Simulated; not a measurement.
Co8Si15

The calculation's input:

```
crystal:
  lattice:
    - [5.338603, -0.012421, 5.337778]
    - [5.338625, 5.338773, -0.012436]
    - [-0.012142, 5.338475, 5.337501]
  atoms:
    - { symbol: Co, position: [0.9985928888, 0.9998188349, 0.5018334282] }
    - { symbol: Co, position: [0.9981541612, 0.4982957929, 0.5047256495] }
    - { symbol: Co, position: [0.4997806605, 0.9999038582, 0.5019731786] }
    - { symbol: Co, position: [0.4995765808, 0.4988261116, 0.5017537272] }
    - { symbol: Co, position: [0.9981698339, 0.002539374, 0.0004304311] }
    - { symbol: Co, position: [0.997516805, 0.4977804815, 0.9998091903] }
    - { symbol: Co, position: [0.4995795971, 0.9997966734, 0.0007692759] }
    - { symbol: Co, position: [0.5023495387, 0.4983069383, 0.0003717] }
    - { symbol: Si, position: [0.1260492296, 0.1228300903, 0.128303373] }
    - { symbol: Si, position: [0.1240768218, 0.624267244, 0.1263909524] }
    - { symbol: Si, position: [0.6230008789, 0.1231565521, 0.1284479132] }
    - { symbol: Si, position: [0.6225931605, 0.626254686, 0.1282284099] }
    - { symbol: Si, position: [0.1262713583, 0.1231671007, 0.6252403946] }
    - { symbol: Si, position: [0.1260625737, 0.626288996, 0.6248459652] }
    - { symbol: Si, position: [0.6246096551, 0.1248300029, 0.6267940043] }
    - { symbol: Si, position: [0.6230065981, 0.6263957793, 0.6251851105] }
    - { symbol: Si, position: [0.3746012642, 0.3737500686, 0.3768224495] }
    - { symbol: Si, position: [0.3742825671, 0.8744792931, 0.3764774536] }
    - { symbol: Si, position: [0.8735383147, 0.3737950003, 0.3764974463] }
    - { symbol: Si, position: [0.8736195172, 0.8747578731, 0.37686221] }
    - { symbol: Si, position: [0.3741724246, 0.3737758865, 0.8757481346] }
    - { symbol: Si, position: [0.3745749241, 0.8747584847, 0.8758250636] }
    - { symbol: Si, position: [0.8735460713, 0.8744666868, 0.8758205829] }
basis:
  ecutwfc: 420
kpoints:
  mp_grid: { grid: [6, 6, 6] }
hamiltonian:
  xc: pbe
scf:
  occupations: { method: gaussian, width: 0.1 }
  n_extra_bands: 11
output:
  forces: true
  stress: true
  eigenvalues: true
  populations: true
  dos:
    method: { smearing: { sigma: 0.1, scheme: gaussian } }
    projected: true
    de: 0.02
  write_density: true
  write_potential: true
  elf: true
  volumetric_format: npy
```

Run with:

```sh
dft run input.yaml --threads 4 --pin off --max-ram 9216MiB --backend cpu --events-out ev --progress --plain --runs-dir out
```

Below, planes, directions and counts refer to the conventional cell (a = 7.57 Å, b = 7.57 Å, c = 18.47 Å, α = 90.00°, β = 89.99°, γ = 120.01°).

Space group R3m (the run itself found P1); a generated structure, not necessarily the stable one; computed without spin polarisation.

Method: DFT PBE, scalar-relativistic, plane waves, PAW.

The density is the valence pseudo-density of a PAW calculation; it isn't the true density close to the nuclei.

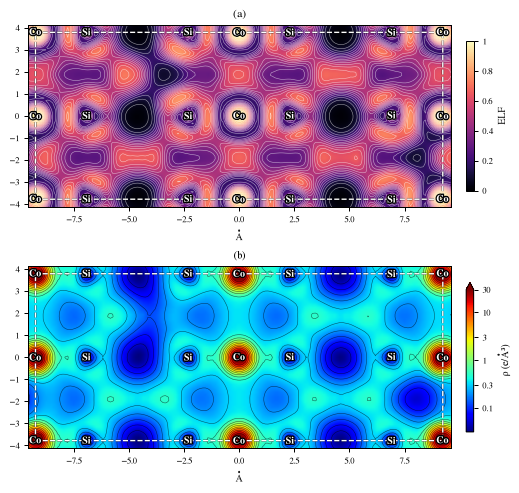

Figure 1. (a) electron localisation function; (b) valence charge density (pseudo) on the (11̄0) plane of the conventional cell.

Q: What do the fields say about this system?

A:
- Atoms in the plane: Co and Si.
- Co–Si (2.31 Å): the density is about 0.5 e/Å³ at the midpoint; the ELF peaks at about 0.75 between the atoms.
- Between the atoms the lowest density in this plane is 0.03 e/Å³.
- The features right at Co lie inside the PAW spheres, where the map follows smoothed inner orbitals and isn't to be read closely.

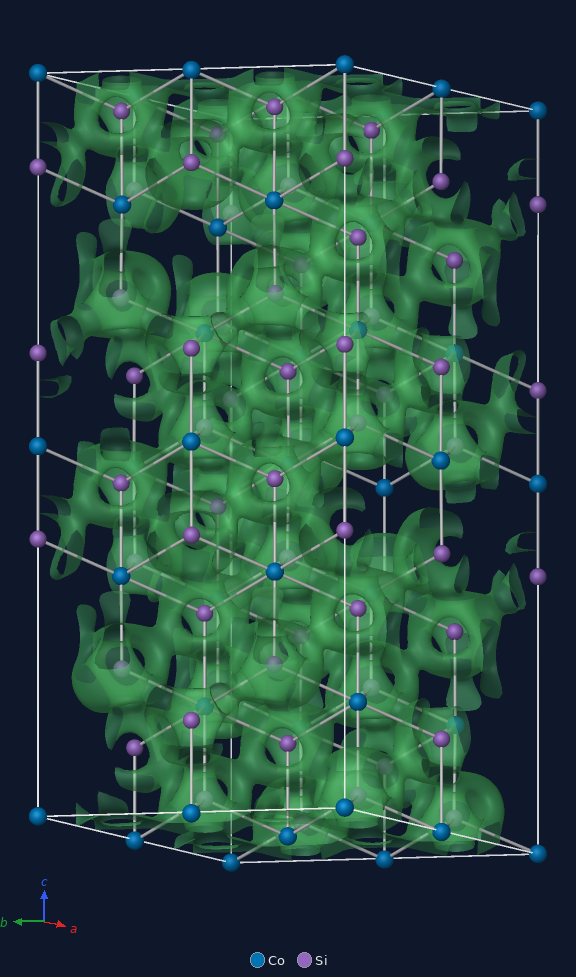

Figure 2. Isosurface of the electron localisation function at 0.6 (green), seen at an oblique angle. Core shells and regions of very low density are left out. Sticks mark near contacts.

Q: What do the ELF domains correspond to?

A: The surface consists of one network that runs through the whole crystal, counted in one cell of 69 atoms. Regions shared between cells count once.

Q: Does the calculation give a band gap?

A: It is gapless in this calculation (a metal or semimetal).

Timing: a run of the PBE single point behind this (23 atoms in its input) took 2.6 min of wall time on 4 threads of Intel Xeon Platinum 8375C (Ice Lake), with a peak memory of 2.9 GiB. The host was shared, so the time is rough. The program was a development build.
